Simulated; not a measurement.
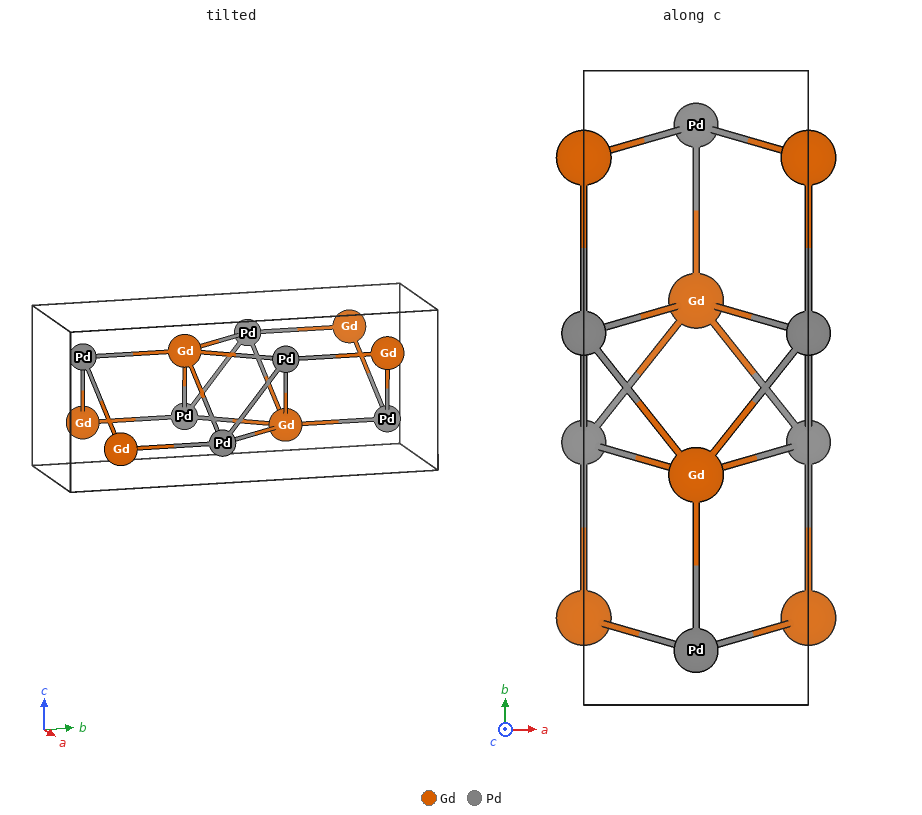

A ball-and-stick rendering, viewed slightly off an axis and along the c axis. The frame is the conventional unit cell; atoms at its boundary are shown with their periodic copies. Cell: a = 3.79 Å, b = 10.72 Å, c = 4.58 Å, α = 90.00°, β = 90.00°, γ = 90.00°.

Origin of the cell: a structure type known for this compound. Earlier steps of the study may have refined or changed the cell and positions. It went into a calculation with the program.

Q: What can be read from this drawing?

A: Composition: GdPd. It is base-centred orthorhombic, space group Cmcm (No. 63). Cell content 4 Gd, 4 Pd; Z = 4. Gd bonds to seven Pd at about 3.0 to 3.1 Å. Pd is surrounded by seven Gd and two Pd (about 3.0 to 3.1 Å to Gd, 2.9 Å to Pd). The bonds build a three-dimensional framework.

Method used: DFT PBE, scalar-relativistic, plane waves, PAW. It ran with wavefunction cutoff 420 eV, k-points about 0.18 Å⁻¹ apart, Gaussian smearing of 0.05 eV, collinear spins.

Q: Which atoms carry magnetic moments in this run, and how do they order?

A: The state reached is ferromagnetic. Sizes: Gd 7.0 μB; net moment 14.3 μB in the run's cell of 4 atoms.

Q: Is the electronic structure metallic or gapped?

A: No gap: in this calculation bands cross the Fermi level.

Q: What net charge does each kind of atom have (Bader)?

A: Gd +1.38 e; Pd -1.38 e.

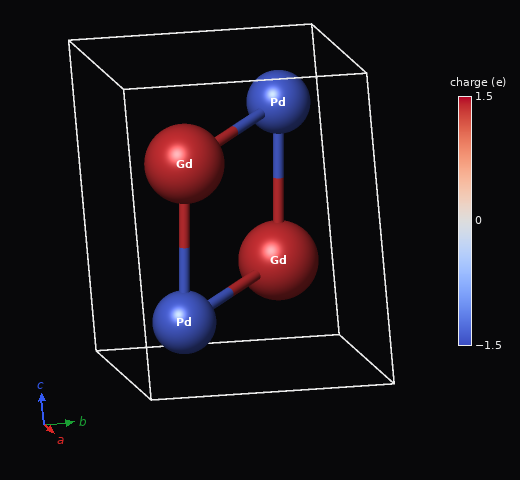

The atoms coloured by those charges. The run's cell of 4 atoms is drawn in a reduced setting, so axes and origin can differ from the first picture.

Q: Is the structure relaxed at this level of theory?

A: Yes. All forces vanish to within 0.01 eV/Å. The pressure is 0.0 GPa, close to zero.

Run time: the run behind this (4 atoms in its input, 2 SCF iterations) needed 3.5 min of wall time on 2 threads of Arm Neoverse V1, with a peak memory of 1.9 GiB. Launch command: `dft run input.yaml --threads 2 --pin off --max-ram 2662MiB --backend cpu --events-out ev --progress --plain --runs-dir out`. The host was shared, so the time is rough. The program was a development build.
